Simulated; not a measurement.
## Run report: ZnO, geometry relaxation (part 2 of 2)

The same run, continued: ZnO (P6₃mc, 4 atoms in the cell); DFT, r2SCAN, plane waves, PAW, no spin polarisation; cutoff 500 eV, 12×12×4 k-mesh, Fermi–Dirac smearing of 0.02 eV. The structure was built on a prototype by a generator. The geometry comes from this level: PBE.

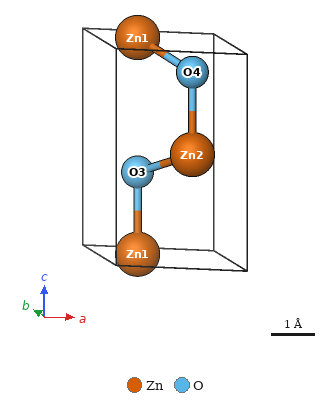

The geometry at step 3 of the log (ball-and-stick view of the cell of the calculation, seen slightly off an axis; atoms are numbered from 1 in the order of the input).

```
basis re-selected at this cell: Δ(F+E_penalty+E_count) = +1.273e-3 eV, ΔP = -0.000 GPa vs the last step (what re-selecting the basis moved, of the pressure what is left beyond the Pulay correction that the steps carried, after the strain that the cell walked since its last selection, with what the two solves' SCF thresholds leave and, on support functions, any second-order correction that the steps lacked; it is no measure of the basis error at this ecutwfc). This SCF's stress stands 1.38e-3 GPa from its target on what of the cell is left free (relax.cell.stress_tol is 5.00e-2 GPa) and its largest allowed force component is 9.39e-4 eV/Å (relax.f_tol is 5.00e-3 eV/Å): within both
SCF converged after 7 iterations
Free energy (F): -7789.852795 eV
Harris-Foulkes:  -7789.852795 eV  (|F-HF|=2.73e-12)
Internal energy: -7789.852795 eV  (E = F + TS)
E sigma→0 (E₀):  -7789.852795 eV
Fermi energy:    7.597128 eV
--- Per-component energies (eV) ---
  E_band       = 49.660747
  E_kinetic    = 612.816569
  E_local      = -4005.932929  (includes V_loc(G=0)·N_el)
  E_nonlocal   = 1342.601830
  E_hartree    = 1653.186729
  E_xc         = -392.762369
  E_vxc        = -315.764744  (∫ρ·V_xc dr)
  E_paw        = -4029.071044  (= ΣΔE_a)
  E_vpaw       = -909.582498  (= ΣTr[D̂ρ^β])
  E_aug_tail   = 0.001863  (compensation charges beyond the density's cutoff)
  E_vtau       = 19.147016  (kinetic-family band-sum trace: ∫τ·v_τ [+ j·A + Jᵃ·Aᵃ] dr)
  E_ewald      = -2970.264323
  E_core_change = -0.429119  (= ΣΔE_core)
  E_smearing   = -0.000000  (= −TS)
  E_closure    = -0.000000  (closes the sum)
  Σ components = -7789.852795   (vs F -7789.852795, Δ=0.00e0)
--- Forces (eV/Å), atoms counted from 1 ---
  atom   1  Zn     0.00000000     0.00000000     0.00089866
  atom   2  Zn    -0.00000000    -0.00000000     0.00089866
  atom   3  O     -0.00000000    -0.00000000    -0.00097890
  atom   4  O      0.00000000     0.00000000    -0.00097890
  max |Σ_I F_I| component: 1.60e-4 eV/Å
--- Stress (GPa, compression-positive) ---
       -0.001382      -0.000000       0.000000
       -0.000000      -0.001382      -0.000000
        0.000000      -0.000000       0.000116
  P = ⅓ Tr σ = -0.0009 GPa (-0.009 kbar)
--- Band table (eV; the first three rows and the last of 57) ---
  k-point 0: bands = ["-12.1578", "-11.4584", "1.1135", "1.1135", "1.1703", "1.2392", "1.3201", "1.3201", "2.3810", "2.3810", "2.5890", "2.5890", "2.8642", "6.1541", "6.1541", "6.8731", "6.9692", "6.9692", "8.2069", "12.8565", "15.8018", "20.7367"]
  k-point 1: bands = ["-12.0598", "-11.5655", "1.0303", "1.0702", "1.1318", "1.1318", "1.2766", "1.2766", "2.4215", "2.4215", "2.5698", "2.5698", "3.5078", "5.9762", "6.2760", "6.2760", "6.8527", "6.8527", "9.2976", "12.2724", "16.3341", "20.1116"]
  k-point 2: bands = ["-11.8172", "-11.8172", "0.9334", "0.9334", "1.1919", "1.1919", "1.1919", "1.1919", "2.5060", "2.5060", "2.5060", "2.5060", "4.7199", "4.7199", "6.5670", "6.5670", "6.5670", "6.5670", "10.9082", "10.9082", "17.8130", "17.8130"]
  k-point 56: bands = ["-11.3246", "-11.3246", "1.1380", "1.1380", "1.3441", "1.3441", "1.9229", "1.9229", "2.3871", "2.3871", "2.9041", "2.9041", "3.2179", "3.2179", "4.2270", "4.2270", "5.6800", "5.6800", "15.4976", "15.4976", "15.7011", "15.7011"]
--- Relaxed structure (4 steps of the walk, 4 accepted, 1 SCFs on fresh bases) ---
  F+E_penalty+E_count = -7789.85279517 eV   max|allowed force component| = 9.388e-4 eV/Å   (the final SCF, on the basis selected at the relaxed cell)
  cell:  # Å, volume = 47.2376 Å³
    - [3.2353406703300327, 5.695948750364484e-11, 9.186170872597202e-34]
    - [-1.6176703352143447, 2.801887210374303, 7.340100572006969e-34]
    - [-7.4146042260687335e-34, 7.4146042260687335e-34, 5.21095225947545]
  atoms:
    - { symbol: Zn, position: [0.33333333333333326, 0.6666666666666665, -0.0023477325047780453] }
    - { symbol: Zn, position: [0.6666666666666665, 0.3333333333333333, 0.497652267495222] }
    - { symbol: O, position: [0.33333333333333326, 0.6666666666666665, 0.377347732504778] }
    - { symbol: O, position: [0.6666666666666665, 0.3333333333333333, 0.8773477325047778] }
```

### File rho_z.tsv
```
# z_ang	rho[e/angstrom^3]
# format = dft-planar-average/11
# lattice	3.235340670	0.000000000	0.000000000
# lattice	-1.617670335	2.801887210	0.000000000
# lattice	-0.000000000	0.000000000	5.210952259
# sites	4
# site	30	-0.000000000	1.867924807	-0.012233922
# site	30	1.617670335	0.933962403	2.593242208
# site	8	-0.000000000	1.867924807	1.966341019
# site	8	1.617670335	0.933962403	4.571817149
0.000000	1.943795e0
0.130274	1.581029e0
0.260548	1.008124e0
0.390821	5.595485e-1
0.521095	3.149529e-1
0.651369	1.990583e-1
0.781643	1.449197e-1
0.911917	1.261660e-1
1.042190	1.342782e-1
1.172464	1.677103e-1
1.302738	2.306940e-1
1.433012	3.349701e-1
1.563286	4.867211e-1
1.693559	6.645759e-1
1.823833	8.281674e-1
1.954107	9.495280e-1
2.084381	1.043357e0
2.214655	1.189943e0
2.344929	1.486039e0
2.475202	1.848520e0
2.605476	1.943795e0
2.735750	1.581029e0
2.866024	1.008124e0
2.996298	5.595485e-1
3.126571	3.149529e-1
3.256845	1.990583e-1
3.387119	1.449197e-1
3.517393	1.261660e-1
3.647667	1.342782e-1
3.777940	1.677103e-1
3.908214	2.306940e-1
4.038488	3.349701e-1
4.168762	4.867211e-1
4.299036	6.645759e-1
4.429309	8.281674e-1
4.559583	9.495280e-1
4.689857	1.043357e0
4.820131	1.189943e0
4.950405	1.486039e0
5.080678	1.848520e0
```

### File v_z.tsv
```
# z_ang	v_es[eV]	v_tot[eV]
# format = dft-planar-average/11
# xc	r2scan
# density_cutoff_ev	2000
# datasets	Zn=:simpson_from_first_knot:soft:shift=0	O=:simpson_from_first_knot:soft:shift=0
# lattice	3.235340670	0.000000000	0.000000000
# lattice	-1.617670335	2.801887210	0.000000000
# lattice	-0.000000000	0.000000000	5.210952259
# sites	4
# site	30	-0.000000000	1.867924807	-0.012233922
# site	30	1.617670335	0.933962403	2.593242208
# site	8	-0.000000000	1.867924807	1.966341019
# site	8	1.617670335	0.933962403	4.571817149
0.000000	-5.931881e-1	-1.445302e1
0.130274	4.338044e-1	-1.247807e1
0.260548	1.415966e0	-1.040692e1
0.390821	2.799445e0	-7.661631e0
0.521095	4.442136e0	-4.738207e0
0.651369	6.283452e0	-1.858215e0
0.781643	8.106989e0	3.509370e-1
0.911917	9.564344e0	2.117293e0
1.042190	1.031523e1	2.852412e0
1.172464	1.058762e1	2.526079e0
1.302738	1.016069e1	1.369504e0
1.433012	8.631150e0	-1.215553e0
1.563286	6.676788e0	-4.236699e0
1.693559	4.410584e0	-7.538125e0
1.823833	1.872916e0	-1.078811e1
1.954107	-3.726913e-1	-1.377876e1
2.084381	-1.888410e0	-1.598770e1
2.214655	-2.581296e0	-1.721343e1
2.344929	-2.537124e0	-1.731832e1
2.475202	-1.811899e0	-1.628319e1
2.605476	-5.931881e-1	-1.445302e1
2.735750	4.338044e-1	-1.247807e1
2.866024	1.415966e0	-1.040692e1
2.996298	2.799445e0	-7.661631e0
3.126571	4.442136e0	-4.738207e0
3.256845	6.283452e0	-1.858215e0
3.387119	8.106989e0	3.509370e-1
3.517393	9.564344e0	2.117293e0
3.647667	1.031523e1	2.852412e0
3.777940	1.058762e1	2.526079e0
3.908214	1.016069e1	1.369504e0
4.038488	8.631150e0	-1.215553e0
4.168762	6.676788e0	-4.236699e0
4.299036	4.410584e0	-7.538125e0
4.429309	1.872916e0	-1.078811e1
4.559583	-3.726913e-1	-1.377876e1
4.689857	-1.888410e0	-1.598770e1
4.820131	-2.581296e0	-1.721343e1
4.950405	-2.537124e0	-1.731832e1
5.080678	-1.811899e0	-1.628319e1
```

### Trajectory as extended XYZ (Å, eV, eV/Å), 5 frames, from step=1 to step=5
```
4
Lattice="3.2794 0.0000 0.0000 -1.6397 2.8400 0.0000 0.0000 0.0000 5.2939" Properties=species:S:1:pos:R:3:forces:R:3 step=1 energy=-7789.81353 pressure_GPa=-5.85
Zn    0.0000    1.8934   -0.0107    0.0000   0.0000  -0.0033
Zn    1.6397    0.9467    2.6362    0.0000   0.0000  -0.0033
O     0.0000    1.8934    1.9959    0.0000   0.0000   0.0032
O     1.6397    0.9467    4.6429    0.0000   0.0000   0.0032
4
Lattice="3.2562 0.0000 0.0000 -1.6281 2.8199 0.0000 0.0000 0.0000 5.2457" Properties=species:S:1:pos:R:3:forces:R:3 step=2 energy=-7789.84522 pressure_GPa=-2.80
Zn    0.0000    1.8799   -0.0118    0.0000   0.0000  -0.0046
Zn    1.6281    0.9400    2.6111    0.0000   0.0000  -0.0046
O     0.0000    1.8799    1.9789    0.0000   0.0000   0.0045
O     1.6281    0.9400    4.6018    0.0000   0.0000   0.0045
4
Lattice="3.2343 0.0000 0.0000 -1.6171 2.8010 0.0000 0.0000 0.0000 5.2068" Properties=species:S:1:pos:R:3:forces:R:3 step=3 energy=-7789.85406 pressure_GPa=0.22
Zn    0.0000    1.8673   -0.0124    0.0000   0.0000  -0.0013
Zn    1.6171    0.9337    2.5910    0.0000   0.0000  -0.0013
O     0.0000    1.8673    1.9649    0.0000   0.0000   0.0012
O     1.6171    0.9337    4.5683    0.0000   0.0000   0.0012
4
Lattice="3.2353 0.0000 0.0000 -1.6177 2.8019 0.0000 0.0000 0.0000 5.2110" Properties=species:S:1:pos:R:3:forces:R:3 step=4 energy=-7789.85407 pressure_GPa=-0.00
Zn    0.0000    1.8679   -0.0122    0.0000   0.0000   0.0009
Zn    1.6177    0.9340    2.5932    0.0000   0.0000   0.0009
O     0.0000    1.8679    1.9663    0.0000   0.0000  -0.0010
O     1.6177    0.9340    4.5718    0.0000   0.0000  -0.0010
4
Lattice="3.2353 0.0000 0.0000 -1.6177 2.8019 0.0000 0.0000 0.0000 5.2110" Properties=species:S:1:pos:R:3:forces:R:3 step=5 energy=-7789.85279 pressure_GPa=-0.00
Zn    0.0000    1.8679   -0.0122    0.0000   0.0000   0.0009
Zn    1.6177    0.9340    2.5932    0.0000   0.0000   0.0009
O     0.0000    1.8679    1.9663    0.0000   0.0000  -0.0010
O     1.6177    0.9340    4.5718    0.0000   0.0000  -0.0010
```

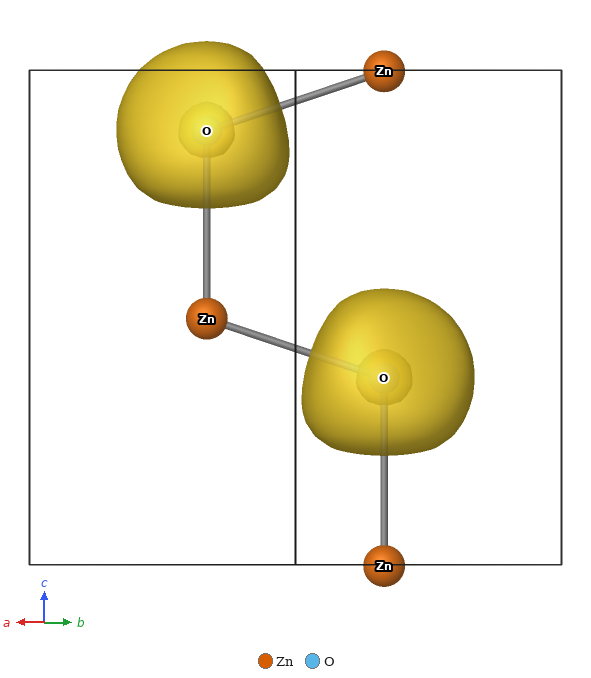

Isosurface of the ELF at 0.6 (yellow), seen along [110]. Only the valence region is drawn (cores and ρ < 0.01 e/Å³ removed). Sticks mark near contacts. The outline is the cell set on symmetry axes. Values along some short contacts: Zn–O (1.97 Å): the ELF is about 0.25 at the midpoint. In a PAW calculation such maps are meaningful between the atoms, not at the nuclei.

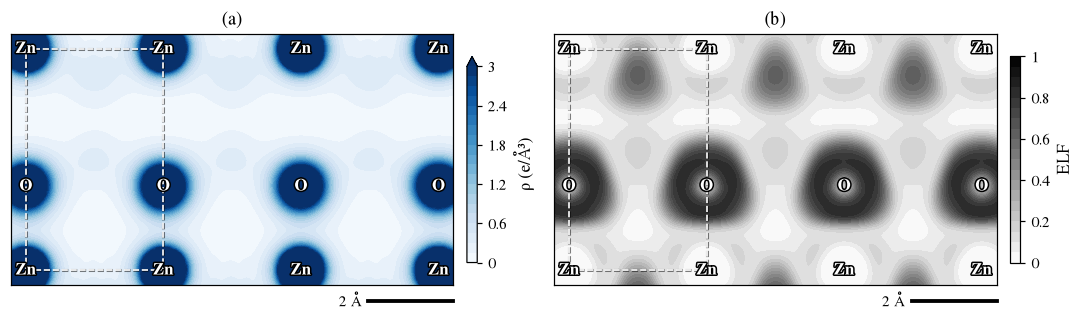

(a) valence electron density; (b) ELF on the (010) plane of the conventional cell. The section cuts through Zn and O sites. Zn–O (1.98 Å): ρ at the midpoint is about 0.59 e/Å³; the ELF is about 0.25 at the midpoint. Away from the nuclei the density in this plane falls to 0.04 e/Å³ at its lowest.

This output came from the following input.

### Input
```yaml
crystal:
  lattice:
    - [3.2793887296, 0.0, 0.0]
    - [-1.6396943649, 2.8400339487, 0.0]
    - [0.0, 0.0, 5.2939075206]
  atoms:
    - { symbol: Zn, position: [0.3333333333, 0.6666666667, -0.0020276136] }
    - { symbol: Zn, position: [0.6666666667, 0.3333333333, 0.4979723864] }
    - { symbol: O, position: [0.3333333333, 0.6666666667, 0.3770276136] }
    - { symbol: O, position: [0.6666666667, 0.3333333333, 0.8770276136] }
kpoints:
  mp_grid: { grid: [12, 12, 4] }
hamiltonian:
  xc: r2scan
scf:
  occupations: { method: fermi_dirac, width: 0.02 }
relax:
  f_tol: 0.005
  cell: {}
output:
  write_density: true
  write_potential: true
  elf: true
  volumetric_format: npy
```

Launched with:
```bash
dft run input.yaml --threads 4 --pin off --max-ram 7372MiB --backend cpu --events-out ev --progress --plain --runs-dir out
```

### Key numbers

- outcome: converged
- space group (tolerance 0.01 Å): P6₃mc (186)
- electrons treated: 36
- free energy: −7789.8528 eV
- Fermi energy: 7.597 eV
- gap on the k-point mesh: 1.24 eV
- pressure: 0.00 GPa
- final volume: 47.24 Å³
- largest force (length of the vector) at the end: 0.001 eV/Å
- final cell: a = 3.235 Å, b = 3.235 Å, c = 5.211 Å, α = 90.00°, β = 90.00°, γ = 120.00°
- hardware: 4 threads of Arm Neoverse V1, 24 GiB of memory available, shared host
- wall time: 19 s (CPU time 73 s)
- peak memory: 0.52 GiB
